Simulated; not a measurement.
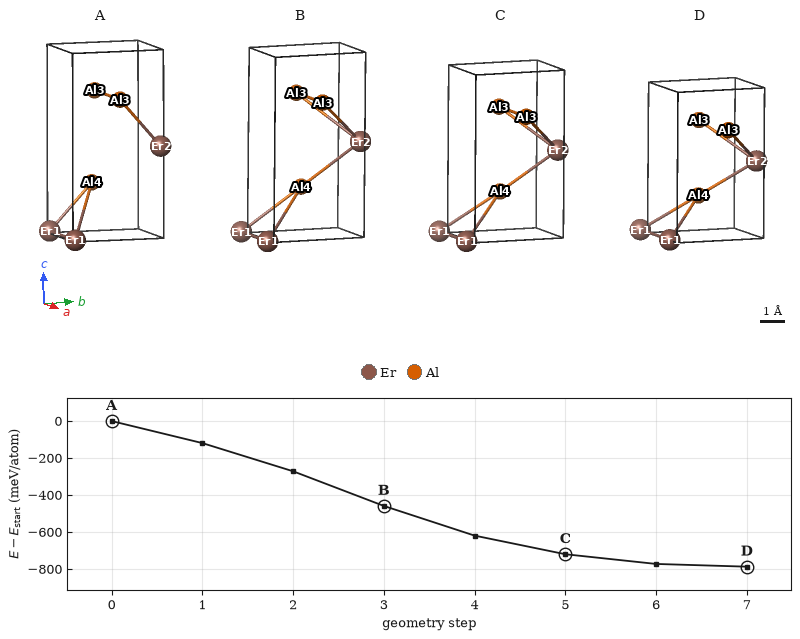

Frames of a relaxation of a crystal of ErAl (a generated structure, set up in P1) (coarse preliminary run), marked on the history of the run. Style: ball-and-stick. Shown: the cell of the calculation, slightly off an axis.

Computed with DFT PBE, scalar-relativistic, plane waves, PAW; 4f electrons in the core of a trivalent norm-conserving potential. Settings: plane-wave cutoff 770 eV; k-point mesh 8 × 6 × 4; occupations gaussian; smearing width 0.2 eV; no spin polarisation; cell and atoms relaxed; force threshold 0.025 eV/Å; at most 60 steps.

What happens along the run?

The run was cut off at its time limit before the relaxation converged, so the last structure is only a point on the way. After 7 geometry steps the energy has fallen by 787 meV per atom. The largest force component goes from 0.79 to 0.19 eV/Å. The pressure goes from 2.15 to 1.66 GPa. The largest moves relative to the cell, 0.84 Å, are those of Er1 and Al3. Er1 goes roughly along −a. Largest moves by element: Er 0.84 Å, Al 0.83 Å. The drawn cell changes as follows: a 2.935 → 3.344 Å (+13.9 %), b 4.238 → 4.029 Å (−4.9 %), c 8.204 → 6.553 Å (−20.1 %), α 91.0° → 90.0°, β 90.4° → 89.8°, γ 90.5° → 90.0°; the volume changes by −13.5 %. Some distances before and after: Er1–Al3 4.211 → 3.089 Å, Er1–Al4 4.188 → 3.077 Å, Er1–Al3 (another image) 4.168 → 3.102 Å, Er1–Er2 4.283 → 3.313 Å. New near contacts form, among them: Er1–Al3 (4.17 → 3.10 Å), Er1–Al3 (4.21 → 3.09 Å), Er1–Al4 (4.19 → 3.08 Å), Er1–Er2 (3.93 → 3.24 Å). Bond angles that change, for instance: Er1–Al3–Er2 176.1° → 114.4°, Al3–Er1–Al4 175.3° → 113.8°, Er1–Al3–Er2 175.8° → 114.6°. The space group stays P1 (No. 1). The run took 9.7 min on 1 thread of Intel(R) Xeon(R) Processor @ 2.50GHz (Skylake/Cascade Lake) (shared host), peak memory 0.68 GiB. From step 0 to 3: Al4 moves most (0.58 Å), volume +0.6 %, energy −459 meV per atom. From step 3 to 5: Al3 moves most (0.39 Å), volume −8.8 %, energy −261 meV per atom. From step 5 to 7: Er1 moves most (0.10 Å), volume −5.8 %, energy −67.2 meV per atom.

```json
{"step": "0", "E − E(0), meV/atom": "0.00", "largest force component, eV/Å": "0.7931", "pressure, GPa": "2.15", "volume, Å³/atom": "25.506"}
{"step": "1", "E − E(0), meV/atom": "-119.13", "largest force component, eV/Å": "0.9585", "pressure, GPa": "-0.13", "volume, Å³/atom": "26.003"}
{"step": "2", "E − E(0), meV/atom": "-271.46", "largest force component, eV/Å": "1.0846", "pressure, GPa": "-1.87", "volume, Å³/atom": "25.998"}
{"step": "3", "E − E(0), meV/atom": "-458.68", "largest force component, eV/Å": "1.1931", "pressure, GPa": "-3.41", "volume, Å³/atom": "25.670"}
{"step": "4", "E − E(0), meV/atom": "-619.05", "largest force component, eV/Å": "0.7714", "pressure, GPa": "-3.30", "volume, Å³/atom": "24.685"}
{"step": "5", "E − E(0), meV/atom": "-719.68", "largest force component, eV/Å": "0.2968", "pressure, GPa": "-1.41", "volume, Å³/atom": "23.422"}
{"step": "6", "E − E(0), meV/atom": "-772.14", "largest force component, eV/Å": "0.2463", "pressure, GPa": "0.40", "volume, Å³/atom": "22.552"}
{"step": "7", "E − E(0), meV/atom": "-786.92", "largest force component, eV/Å": "0.1933", "pressure, GPa": "1.66", "volume, Å³/atom": "22.069"}
```
